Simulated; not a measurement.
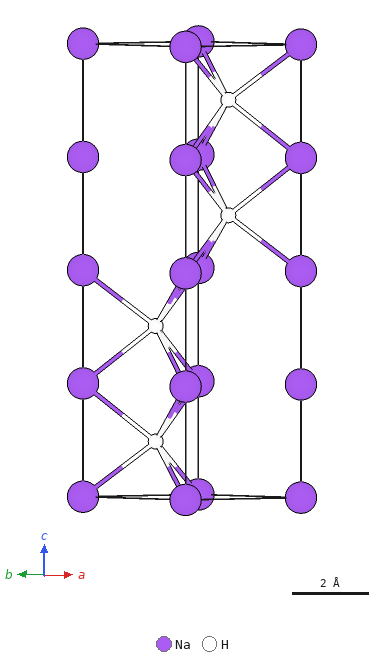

Normal modes of crystalline NaH (a generated structure), space group P6₃/mmc (No. 194), at the zone centre. Style: ball-and-stick. Shown: the cell of the calculation, from a free direction.

Computed with DFT PBE, scalar-relativistic, plane waves, PAW.

Input
```yaml
crystal:
  lattice:
    - [3.32811081, 0.0, 0.0]
    - [-1.664055405, 2.882228508, 0.0]
    - [0.0, 0.0, 11.9346286744]
  atoms:
    - { symbol: Na, position: [0.0, 0.0, 0.25] }
    - { symbol: Na, position: [0.0, 0.0, 0.75] }
    - { symbol: Na, position: [0.0, 0.0, 0.5] }
    - { symbol: Na, position: [0.0, 0.0, 0.0] }
    - { symbol: H, position: [0.3333333333, 0.6666666667, 0.3775001703] }
    - { symbol: H, position: [0.6666666667, 0.3333333333, 0.6224998297] }
    - { symbol: H, position: [0.6666666667, 0.3333333333, 0.8775001703] }
    - { symbol: H, position: [0.3333333333, 0.6666666667, 0.1224998297] }
basis:
  ecutwfc: 420
kpoints:
  mp_grid: { grid: [12, 12, 2] }
hamiltonian:
  xc: pbe
scf:
  occupations: { method: fixed }
output:
  eigenvalues: true
phonons:
  method: dfpt
  dielectric: true
  rigid_motions: translations
  eigenvectors: true
  qmesh: [3, 3, 1]
  temperatures: { t_max: 1000, t_step: 100 }
  qpath:
    path:
      - [[0.0, 0.0, 0.0], [0.5, 0.0, 0.0], [0.33333333, 0.33333333, 0.0], [0.0, 0.0, 0.0], [0.0, 0.0, 0.5], [0.5, 0.0, 0.5], [0.33333333, 0.33333333, 0.5], [0.0, 0.0, 0.5]]
      - [[0.5, 0.0, 0.5], [0.5, 0.0, 0.0]]
      - [[0.33333333, 0.33333333, 0.5], [0.33333333, 0.33333333, 0.0]]
    npoints: 8
```

Command:
```bash
dft run input.yaml --threads 1 --pin off --max-ram 2560MiB --backend cpu --events-out ev --progress --plain --runs-dir out
```

Frequencies are those without the non-analytic (LO–TO) term.

Question: List the optical modes.

Answer: The calculation's cell holds 8 atoms, so there are 21 optical modes, in 14 levels. The optical modes span 2E₂u + 2E₂g + 2E₁u + 2B₁g + 2B₂u + 2A₂u + E₁g + A₁g. The lowest is so near zero that its sign isn't certain.

| level | symmetry | frequency (cm⁻¹) | activity |
| --- | --- | --- | --- |
| 1 | E₂u | 7 | silent |
| 2 | E₂g | 52 | Raman-active |
| 3 | E₁u | 67 | infrared-active |
| 4 | B₁g | 187 | silent |
| 5 | B₂u | 193 | silent |
| 6 | A₂u | 262 | infrared-active |
| 7 | E₂u | 396 | silent |
| 8 | E₁g | 429 | Raman-active |
| 9 | E₁u | 464 | infrared-active |
| 10 | A₂u | 491 | infrared-active |
| 11 | E₂g | 492 | Raman-active |
| 12 | B₁g | 888 | silent |
| 13 | A₁g | 916 | Raman-active |
| 14 | B₂u | 920 | silent |

The displacement patterns (one member of each degenerate set), 6 of the levels:

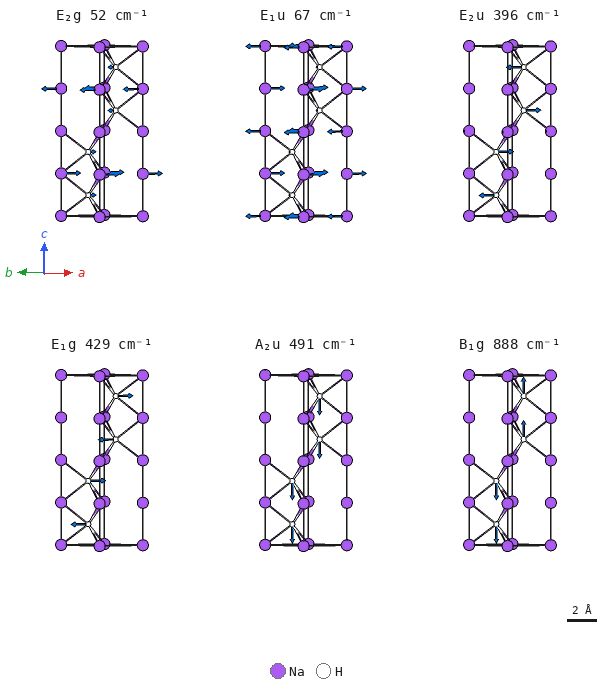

The PBE phonon run behind this took 12 min (wall time) on one thread of Arm Neoverse V1, with a peak memory of 1.2 GiB. The host was shared, so the time is rough. The program was a development build.
